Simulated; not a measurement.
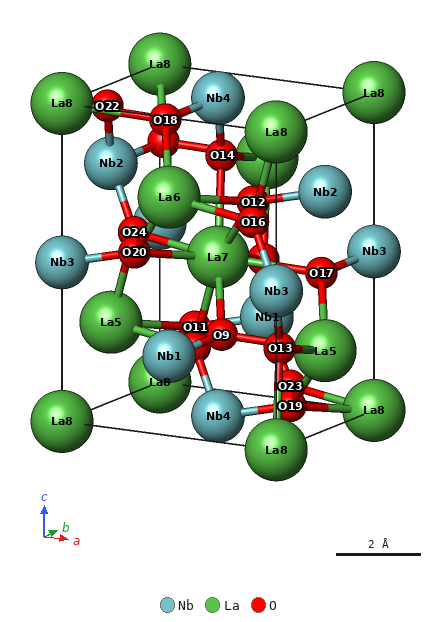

*The input geometry (ball-and-stick view of the cell of the calculation, seen slightly off an axis; atoms are numbered from 1 in the order of the input). An atom can appear more than once, as a periodic image.*

Near neighbours in the periodic cell (some may lie outside the picture): Nb has 4 O at 1.87 Å; La has 8 O at 2.54 to 2.55 Å; O has 2 La at 2.54 to 2.55 Å and 1 Nb at 1.87 Å.

**Single-point calculation of LaNbO$_{4}$ (charge +1) (part 1 of 2)**

System: LaNbO$_{4}$ (defect cell, 24 atoms in the cell, total charge +1).
Method: DFT PBE+U, scalar-relativistic, plane waves, PAW, Ueff = 5.5 eV on O p, spin-polarised.

It belongs to a series of runs on one base structure; here: charge +1, started evenly, atoms held. Figures and captions count atoms from 1; the log counts them from 0 in places.

Log
```
Nb: projections on atomic orbitals take those of the free atom [Ar 3d10] 4s2 4p6 4d4 5s1, of charge +0.00 (hamiltonian.pseudopotentials.projection_atoms); the dataset's partial waves leave at most 4.9e-6 of an orbital's norm unspanned inside its sphere
La: projections on atomic orbitals take those of the free atom [Kr 4d10] 4f0 5s2 5p6 5d1 6s2, of charge +0.00 (hamiltonian.pseudopotentials.projection_atoms); the dataset's partial waves leave at most 1.9e-5 of an orbital's norm unspanned inside its sphere
O: projections on atomic orbitals take those of the free atom [He] 2s2 2p4, of charge +0.00 (hamiltonian.pseudopotentials.projection_atoms); the dataset's partial waves leave at most 1.9e-8 of an orbital's norm unspanned inside its sphere
Engine: dft, aarch64-unknown-linux-gnu
Pseudopotentials: kind: paw
Pseudopotential: Nb, paw, valence charge 13, recommended cutoff 420 eV (normal), Nb.paw
Pseudopotential: La, paw, valence charge 11, recommended cutoff 420 eV (normal), La.paw
Pseudopotential: O, paw, valence charge 6, recommended cutoff 420 eV (normal), O.paw
Functional definition: PBE
  parameter kappa = 0.804
  parameter beta = 0.06672455060314922
  exchange = pbe_x(kappa = kappa, mu = beta*pi^2/3)
  correlation = pbe_c(beta = beta)
Crystal: 24 atoms, lattice volume = 351.482 Å³
Basis set: ecut = 420 eV, 6907 PW (Γ), exchange–correlation on 96×96×108 points (8 copies of the dense FFT grid, shifted against one another)
Bands: 120, of which v1, the nominal top of the filled ones, is band 96 counted from 1 (95 counted from 0)
Symmetry: 8 space group operations
Space group: I41/a (ITA 88), of the structure as read, at distance tolerance 7.1e-5 Å
Magnetic group: BNS 88.81 (UNI 741), of the structure as read, at distance tolerance 7.1e-5 Å
k-points: 6 of 8
Non-local potential: Nb, projectors of the file, l = 0: 3, l = 1: 2, l = 2: 2, l = 3: 1
Non-local potential: La, projectors of the file, l = 0: 3, l = 1: 2, l = 2: 2, l = 3: 3
Non-local potential: O, projectors of the file, l = 0: 2, l = 1: 2, l = 2: 1
PAW form: soft (Blöchl's): semilocal exchange-correlation on the pseudo side does not see the compensation charge
PAW one-centre angular grid: Nb, 590 points (default); XC on 64 Gauss nodes
PAW one-centre angular grid: La, 590 points (default); XC on 64 Gauss nodes
PAW one-centre angular grid: O, 110 points (default); XC on 64 Gauss nodes
Initial density: superposition of atomic densities (chi_scale 0.1, normalization cell, long waves kept (reshape's long-wave potential 0.01 eV rms))
Starting moments: Σ|m| = 0.992 μB on 16 of 24 sites
Initial wavefunctions: pseudopotential atomic-orbital guess
Functional: x = pbe(κ = 0.804, μ = 0.2195149727645171), c = pbe(β = 0.06672455060314922)
SCF iter   1: F=—  HF=-52295.512916 eV  |F-HF|=—  |Δ(HF+E_count)|=         —  Δρ=4.28e-2 (↑4.28e-2 ↓4.15e-2)  dr2=3.95e1  dr2_m=3.03e-2  M=1.000 μB ∫|m|=1.273 μB  β_m=1.00  ethr=3.10e-3  ⟨swp⟩=4.3  Hψ=4748  notcnv=0
preconditioner: auto → Kerker (q_TF=auto, 2.465 Å⁻¹)  [metal: Δε(μ)=0.022 eV  Ē_g=10.324 eV  σ=0.020 eV  W_gap=0.47  n_scr=84 (ndim 8)  ℏωp=24.3 eV  f_vac=0.000  D(μ)=22.22/eV (n_scr^D=226)]
spin=Collinear: Kerker preconditioning applied to the charge; magnetization (m = ρ↑ − ρ↓) channel mixes plain (no charge-response kernel on spin).
SCF iter   2: F=—  HF=-52294.035880 eV  |F-HF|=—  |Δ(HF+E_count)|=    1.48e0  Δρ=2.75e-2 (↑2.75e-2 ↓2.70e-2)  dr2=1.84e1  dr2_m=2.36e-3  M=1.000 μB ∫|m|=1.373 μB  β_m=1.00  ethr=3.10e-3  ⟨swp⟩=2.9  Hψ=2888  notcnv=0  defer=42
SCF iter   3: F=—  HF=-52292.361222 eV  |F-HF|=—  |Δ(HF+E_count)|=    1.67e0  Δρ=1.67e-2 (↑1.65e-2 ↓1.67e-2)  dr2=3.27e0  dr2_m=5.99e-4  M=1.000 μB ∫|m|=1.464 μB  β_m=1.00  ethr=3.10e-3  ⟨swp⟩=6.2  Hψ=4343  notcnv=0  defer=59
SCF iter   4: F=—  HF=-52292.969484 eV  |F-HF|=—  |Δ(HF+E_count)|=   6.08e-1  Δρ=1.32e-2 (↑1.32e-2 ↓1.31e-2)  dr2=3.20e0  dr2_m=1.14e-3  M=1.000 μB ∫|m|=1.449 μB  β_m=0.30  ethr=1.71e-3  ⟨swp⟩=5.2  Hψ=3147  notcnv=0  defer=142
SCF iter   5: F=—  HF=-52292.775892 eV  |F-HF|=—  |Δ(HF+E_count)|=   1.94e-1  Δρ=5.43e-3 (↑5.19e-3 ↓5.43e-3)  dr2=4.41e-1  dr2_m=4.45e-4  M=1.000 μB ∫|m|=1.495 μB  β_m=0.30  ethr=1.67e-3  ⟨swp⟩=4.8  Hψ=3365  notcnv=0  defer=209
SCF iter   6: F=—  HF=-52292.900739 eV  |F-HF|=—  |Δ(HF+E_count)|=   1.25e-1  Δρ=2.97e-3 (↑2.97e-3 ↓2.79e-3)  dr2=1.47e-1  dr2_m=1.35e-4  M=1.000 μB ∫|m|=1.481 μB  β_m=1.00  ethr=2.31e-4  ⟨swp⟩=4.8  Hψ=2851  notcnv=0  defer=212
SCF iter   7: F=—  HF=-52292.968792 eV  |F-HF|=—  |Δ(HF+E_count)|=   6.81e-2  Δρ=1.24e-3 (↑1.24e-3 ↓1.22e-3)  dr2=1.84e-2  dr2_m=3.82e-4  M=1.000 μB ∫|m|=1.499 μB  β_m=0.30  ethr=7.69e-5  ⟨swp⟩=4.2  Hψ=2062  notcnv=0  defer=212
SCF iter   8: F=—  HF=-52293.018616 eV  |F-HF|=—  |Δ(HF+E_count)|=   4.98e-2  Δρ=1.03e-3 (↑1.03e-3 ↓1.01e-3)  dr2=1.52e-2  dr2_m=4.66e-4  M=1.000 μB ∫|m|=1.504 μB  β_m=0.30  ethr=9.62e-6  ⟨swp⟩=2.0  Hψ=1872  notcnv=0  defer=212
SCF iter   9: F=—  HF=-52293.042026 eV  |F-HF|=—  |Δ(HF+E_count)|=   2.34e-2  Δρ=4.93e-4 (↑4.93e-4 ↓4.10e-4)  dr2=9.94e-4  dr2_m=3.35e-4  M=1.000 μB ∫|m|=1.511 μB  β_m=0.30  ethr=7.96e-6  ⟨swp⟩=3.7  Hψ=2526  notcnv=0  defer=212
SCF iter  10: F=—  HF=-52293.053314 eV  |F-HF|=—  |Δ(HF+E_count)|=   1.13e-2  Δρ=9.80e-4 (↑4.08e-4 ↓9.80e-4)  dr2=4.25e-3  dr2_m=1.13e-3  M=1.000 μB ∫|m|=1.515 μB  β_m=0.30  ethr=5.21e-7  ⟨swp⟩=2.1  Hψ=1968  notcnv=0  defer=212
SCF iter  11: F=—  HF=-52293.059979 eV  |F-HF|=—  |Δ(HF+E_count)|=   6.67e-3  Δρ=9.24e-4 (↑5.09e-4 ↓9.24e-4)  dr2=4.22e-3  dr2_m=1.12e-3  M=1.000 μB ∫|m|=1.518 μB  β_m=0.30  ethr=5.21e-7  ⟨swp⟩=2.2  Hψ=2015  notcnv=0  defer=212
SCF iter  12: F=—  HF=-52293.063191 eV  |F-HF|=—  |Δ(HF+E_count)|=   3.21e-3  Δρ=8.63e-4 (↑3.78e-4 ↓8.63e-4)  dr2=2.38e-3  dr2_m=1.16e-3  M=1.000 μB ∫|m|=1.522 μB  β_m=0.30  ethr=5.21e-7  ⟨swp⟩=2.0  Hψ=2134  notcnv=0  defer=212
SCF iter  13: F=—  HF=-52293.065571 eV  |F-HF|=—  |Δ(HF+E_count)|=   2.38e-3  Δρ=1.04e-3 (↑3.79e-4 ↓1.04e-3)  dr2=4.48e-3  dr2_m=1.42e-3  M=1.000 μB ∫|m|=1.524 μB  β_m=0.30  ethr=5.21e-7  ⟨swp⟩=2.0  Hψ=1791  notcnv=0  defer=212
SCF iter  14: F=—  HF=-52293.071929 eV  |F-HF|=—  |Δ(HF+E_count)|=   6.36e-3  Δρ=2.24e-3 (↑5.02e-4 ↓2.24e-3)  dr2=3.44e-2  dr2_m=2.96e-3  M=1.000 μB ∫|m|=1.527 μB  β_m=0.30  ethr=5.21e-7  ⟨swp⟩=2.2  Hψ=2175  notcnv=0  defer=212
SCF iter  15: F=—  HF=-52293.071039 eV  |F-HF|=—  |Δ(HF+E_count)|=   8.90e-4  Δρ=1.73e-3 (↑2.46e-4 ↓1.73e-3)  dr2=1.89e-2  dr2_m=2.01e-3  M=1.000 μB ∫|m|=1.529 μB  β_m=0.30  ethr=5.21e-7  ⟨swp⟩=2.0  Hψ=2124  notcnv=0  defer=212
SCF iter  16: F=—  HF=-52293.074874 eV  |F-HF|=—  |Δ(HF+E_count)|=   3.84e-3  Δρ=2.02e-3 (↑5.88e-4 ↓2.02e-3)  dr2=3.22e-2  dr2_m=1.91e-3  M=1.000 μB ∫|m|=1.529 μB  β_m=0.30  ethr=5.21e-7  ⟨swp⟩=2.0  Hψ=1876  notcnv=0  defer=212
SCF iter  17: F=—  HF=-52293.083851 eV  |F-HF|=—  |Δ(HF+E_count)|=   8.98e-3  Δρ=3.32e-3 (↑1.16e-3 ↓3.32e-3)  dr2=9.44e-2  dr2_m=4.07e-3  M=1.000 μB ∫|m|=1.528 μB  β_m=0.30  ethr=5.21e-7  ⟨swp⟩=2.2  Hψ=2124  notcnv=0  defer=212
SCF iter  18: F=—  HF=-52293.074220 eV  |F-HF|=—  |Δ(HF+E_count)|=   9.63e-3  Δρ=1.76e-3 (↑5.27e-4 ↓1.76e-3)  dr2=2.63e-2  dr2_m=1.33e-3  M=1.000 μB ∫|m|=1.529 μB  β_m=0.30  ethr=5.21e-7  ⟨swp⟩=2.8  Hψ=2388  notcnv=0  defer=212
Mixer restart at iter 18: flushing history
spin-set hold released at iteration 18 (site moments' squared step at or under half its running peak, from the soft ceiling on): the magnetisation degrees of freedom join the quasi-Newton model from the next iteration; the mixer history was flushed
SCF iter  19: F=—  HF=-52293.071688 eV  |F-HF|=—  |Δ(HF+E_count)|=   2.53e-3  Δρ=8.22e-4 (↑3.48e-4 ↓8.22e-4)  dr2=6.58e-3  dr2_m=4.89e-4  M=1.000 μB ∫|m|=1.530 μB  β_m=0.40  ethr=5.21e-7  ⟨swp⟩=2.4  Hψ=2301  notcnv=0  defer=208
SCF iter  20: F=—  HF=-52293.071333 eV  |F-HF|=—  |Δ(HF+E_count)|=   3.55e-4  Δρ=3.31e-4 (↑3.26e-4 ↓3.31e-4)  dr2=1.81e-3  dr2_m=1.23e-4  M=1.000 μB ∫|m|=1.530 μB  β_m=0.69  ethr=5.21e-7  ⟨swp⟩=2.1  Hψ=1924  notcnv=0  defer=208
SCF iter  21: F=—  HF=-52293.071187 eV  |F-HF|=—  |Δ(HF+E_count)|=   1.46e-4  Δρ=1.01e-4 (↑7.39e-5 ↓1.01e-4)  dr2=1.72e-4  dr2_m=3.20e-6  M=1.000 μB ∫|m|=1.531 μB  β_m=0.85  ethr=5.21e-7  ⟨swp⟩=2.0  Hψ=2138  notcnv=0  defer=208
SCF iter  22: F=—  HF=-52293.071203 eV  |F-HF|=—  |Δ(HF+E_count)|=   1.57e-5  Δρ=5.40e-5 (↑4.94e-5 ↓5.40e-5)  dr2=4.02e-5  dr2_m=2.07e-6  M=1.000 μB ∫|m|=1.531 μB  β_m=0.83  ethr=9.00e-8  ⟨swp⟩=2.0  Hψ=1837  notcnv=0  defer=208
SCF iter  23: F=—  HF=-52293.071803 eV  |F-HF|=—  |Δ(HF+E_count)|=   6.01e-4  Δρ=3.49e-5 (↑2.40e-5 ↓3.49e-5)  dr2=7.59e-6  dr2_m=1.11e-6  M=1.000 μB ∫|m|=1.531 μB  β_m=0.83  ethr=2.11e-8  ⟨swp⟩=2.0  Hψ=2181  notcnv=0  defer=208
SCF iter  24: F=—  HF=-52293.071805 eV  |F-HF|=—  |Δ(HF+E_count)|=   1.56e-6  Δρ=1.40e-5 (↑9.80e-6 ↓1.40e-5)  dr2=6.53e-7  dr2_m=3.38e-7  M=1.000 μB ∫|m|=1.531 μB  β_m=0.92  ethr=3.97e-9  ⟨swp⟩=2.0  Hψ=2089  notcnv=0  defer=208
SCF iter  25: F=—  HF=-52293.071806 eV  |F-HF|=—  |Δ(HF+E_count)|=   9.50e-7  Δρ=4.61e-6 (↑1.38e-6 ↓4.61e-6)  dr2=1.08e-7  dr2_m=1.52e-8  M=1.000 μB ∫|m|=1.531 μB  β_m=0.96  ethr=3.42e-10  ⟨swp⟩=2.2  Hψ=2143  notcnv=0  defer=208
iter 26 did not close the SCF: its close was put off for a magnetic moment that had not settled (scf_convergence_deferred on its scf_iter line)
SCF iter  26: F=-52293.071806 eV  HF=-52293.071806 eV  |F-HF|=6.77e-10  |Δ(HF+E_count)|=   3.99e-8  Δρ=8.92e-7 (↑2.93e-7 ↓8.92e-7)  dr2=3.47e-9  dr2_m=7.06e-10  M=1.000 μB ∫|m|=1.531 μB  β_m=0.98  ethr=5.24e-11  ⟨swp⟩=19.8  Hψ=12914  notcnv=0
SCF iter  27: F=-52293.071806 eV  HF=-52293.071806 eV  |F-HF|=5.09e-11  |Δ(HF+E_count)|=   2.91e-9  Δρ=1.22e-7 (↑1.22e-7 ↓9.80e-8)  dr2=8.24e-11  dr2_m=2.29e-11  M=1.000 μB ∫|m|=1.531 μB  ethr=1.81e-12  ⟨swp⟩=4.9  Hψ=7211  notcnv=0
SCF 1 converged in 27 iterations: F = -52293.071806 eV  dr2 = 8.24e-11
  greatest PAW one-centre occupation: 0.999 electrons in one spin orbital (limit 2), on the Nb atom at site 1 (counted from 0), in its partial waves of l = 0
```

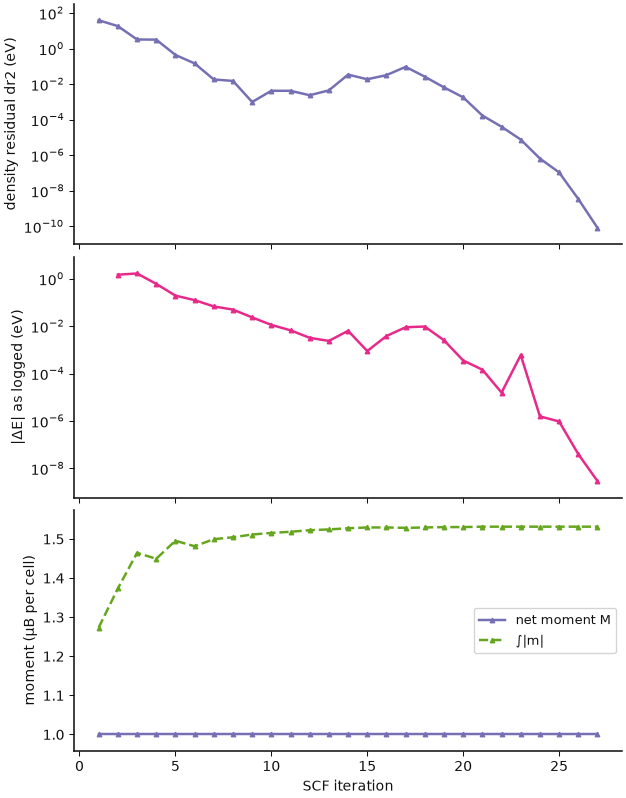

*Convergence of the self-consistent field: density residual dr2, size of the energy change and magnetic moment against the SCF iteration.*

The residual falls unevenly and jumps up by a factor of two or more 3 times on the way down. The net moment stays at 1.0 μB per cell.

```
SCF converged after 27 iterations
Magnetization: 1.0000 μB (96.0000 up, 95.0000 down)
Absolute magnetization: 1.5308 μB (∫|ρ↑−ρ↓|, with the PAW one-centre terms)
Spin contamination: 0.0146 ħ² per cell (⟨S²⟩ above its minimum at these occupations)
Per-site moments (μB) at R_I (Å): [(-0.019584806914893886, 0.7716786114352656), (-0.01958480691489389, 0.7716786114352655), (-0.01958480691489389, 0.7716786114352656), (-0.019584806914893883, 0.7716786114352655), (-0.004164322229550886, 1.048920659266904), (-0.004164322229550923, 1.048920659266904), (-0.004164322229550834, 1.048920659266904), (-0.004164322229550856, 1.0489206592669038), (0.0958082406269715, 0.7716786114352657), (0.09580824062697148, 0.7716786114352656), (0.09580824062697159, 0.7716786114352656), (0.09580824062697159, 0.7716786114352655), (0.041379234941337745, 0.7716786114352657), (0.04137923494133775, 0.7716786114352657), (0.0413792349413379, 0.7716786114352656), (0.04137923494133788, 0.7716786114352657), (0.0958082406269716, 0.7716786114352656), (0.09580824062697159, 0.7716786114352655), (0.09580824062697156, 0.7716786114352657), (0.09580824062697162, 0.7716786114352657), (0.04137923494133779, 0.7716786114352657), (0.041379234941337814, 0.7716786114352655), (0.04137923494133779, 0.7716786114352657), (0.04137923494133781, 0.7716786114352657)]
Free energy (F): -52293.071806 eV
Harris-Foulkes:  -52293.071806 eV  (|F-HF|=5.09e-11)
Internal energy: -52293.071140 eV  (E = F + TS)
E sigma→0 (E₀):  -52293.071473 eV
Entropy (-TS):   -0.000666 eV (-0.028 meV/atom)
Fermi energy:    6.974641 eV
--- Per-component energies (eV) ---
  E_band       = -981.229715
  E_kinetic    = 5135.859971
  E_local      = -11209.692603  (includes V_loc(G=0)·N_el)
  E_nonlocal   = 1607.469934
  E_hartree    = 3908.941376
  E_xc         = -2434.294937
  E_vxc        = -2938.695219  (∫ρ·V_xc dr)
  E_hubbard    = 37.945427  (on-site DFT+U / exact-exchange correction)
  E_vhub       = -141.835371  (the Hubbard potential's part of the band-sum identity)
  E_paw        = -36483.989009  (= ΣΔE_a)
  E_vpaw       = -1252.259082  (= ΣTr[D̂ρ^β])
  E_aug_tail   = 0.039943  (compensation charges beyond the density's cutoff)
  E_ewald      = -12855.351241
  E_smearing   = -0.000666  (= −TS)
  E_closure    = -0.000000  (closes the sum)
  E_deformation_potential = 17.751644  (in the stress; not in F)
  Σ components = -52293.071806   (vs F -52293.071806, Δ=0.00e0)
--- Forces (eV/Å), atoms counted from 1 ---
  atom   1  Nb     0.00000000     0.00000000    -0.37477515
  atom   2  Nb     0.00000000     0.00000000    -0.37477515
  atom   3  Nb    -0.00000000     0.00000000     0.37477515
  atom   4  Nb    -0.00000000     0.00000000     0.37477515
  atom   5  La     0.00000000    -0.00000000    -0.21074692
  atom   6  La     0.00000000    -0.00000000    -0.21074692
  atom   7  La    -0.00000000     0.00000000     0.21074692
  atom   8  La    -0.00000000     0.00000000     0.21074692
  atom   9  O      0.06061991    -0.03097464     0.17060270
  atom  10  O      0.06061991    -0.03097464     0.17060270
  atom  11  O     -0.06061991     0.03097464     0.17060270
  atom  12  O     -0.06061991     0.03097464     0.17060270
  atom  13  O     -0.08924067    -0.02996973     0.00304745
  atom  14  O     -0.08924067    -0.02996973     0.00304745
  atom  15  O      0.08924067     0.02996973     0.00304745
  atom  16  O      0.08924067     0.02996973     0.00304745
  atom  17  O     -0.06061991     0.03097464    -0.17060270
  atom  18  O     -0.06061991     0.03097464    -0.17060270
  atom  19  O      0.06061991    -0.03097464    -0.17060270
  atom  20  O      0.06061991    -0.03097464    -0.17060270
  atom  21  O      0.08924067     0.02996973    -0.00304745
  atom  22  O      0.08924067     0.02996973    -0.00304745
  atom  23  O     -0.08924067    -0.02996973    -0.00304745
  atom  24  O     -0.08924067    -0.02996973    -0.00304745
  max |Σ_I F_I| component: 1.40e-16 eV/Å
--- Charged-cell corrections in eV (Makov–Payne, q = +1.000 e, ε = [20.130, 20.130, 15.868]) ---
  F (periodic)     = -52293.071806  (uncorrected; the corrections below are reported, never added to it)
  E_corr1          = +0.156610  (monopole, q²α_M/2ε̄L, of the cell on which ε is isotropic)
  F Makov-Payne    = -52292.915196  (F + E_corr1; no measured alignment; for a localised charge, not one spread in a band: unchecked)
  no potential alignment in this run, which stands beside a crystal: run the host's input off dft write-host-input, and read the two finished runs by dft place-levels (neither reads a slab, a wire or a sheet, whose cell leaves a vacuum)
--- Band table (eV; the first three rows and the last of 12) ---
  k-point 0 ↑: bands = ["-46.7456", "-46.7435", "-46.7435", "-46.7431", "-22.9666", "-22.9657", "-22.9657", "-22.9538", "-22.9421", "-22.9370", "-22.9365", "-22.9365", "-22.9292", "-22.9145", "-22.9145", "-22.9006", "-21.9801", "-21.9447", "-21.9447", "-21.9118", "-8.2668", "-8.0831", "-8.0831", "-7.9464", "-7.9464", "-7.9008", "-7.8429", "-7.7114", "-7.6600", "-7.5336", "-7.4710", "-7.4410", "-7.4410", "-7.3275", "-7.3275", "-7.1795", "-5.4081", "-5.4081", "-5.3849", "-5.1875", "-5.1290", "-5.0598", "-5.0598", "-4.9280", "-4.8787", "-4.7739", "-4.6754", "-4.6754", "3.3163", "3.5517", "3.5794", "3.5794", "3.6074", "3.6651", "3.7328", "3.9415", "3.9415", "4.0733", "4.0733", "4.1817", "4.3196", "4.3196", "4.3640", "4.4867", "4.6493", "4.6493", "4.7267", "4.7930", "4.9489", "4.9626", "4.9634", "4.9634", "5.1160", "5.1631", "5.1631", "5.2292", "5.3127", "5.3127", "5.4064", "5.5741", "5.5755", "5.5941", "5.5941", "5.7681", "5.8842", "5.9255", "5.9255", "6.0052", "6.2151", "6.2531", "6.2576", "6.2576", "6.3579", "6.3607", "6.3607", "6.6851", "11.7136", "11.7136", "11.8531", "11.9265", "12.1011", "12.1011", "12.1556", "12.1724", "12.6112", "12.6112", "12.6373", "12.6439", "12.6746", "12.6772", "12.7060", "12.7060", "12.7131", "12.7726", "12.7866", "12.7866", "12.8243", "12.8280", "12.8339", "12.8339"]
```

Timing: the PBE+U single point behind this (24 atoms in its input) needed 13 s of wall time on 8 threads of Arm Neoverse V2, with a peak memory of 2 GiB. The command was `dft run input.yaml --threads 8 --pin off --max-ram 14336MiB --backend cpu --events-out ev --progress --plain --runs-dir out`. The machine was shared with other jobs. The program was a development build.
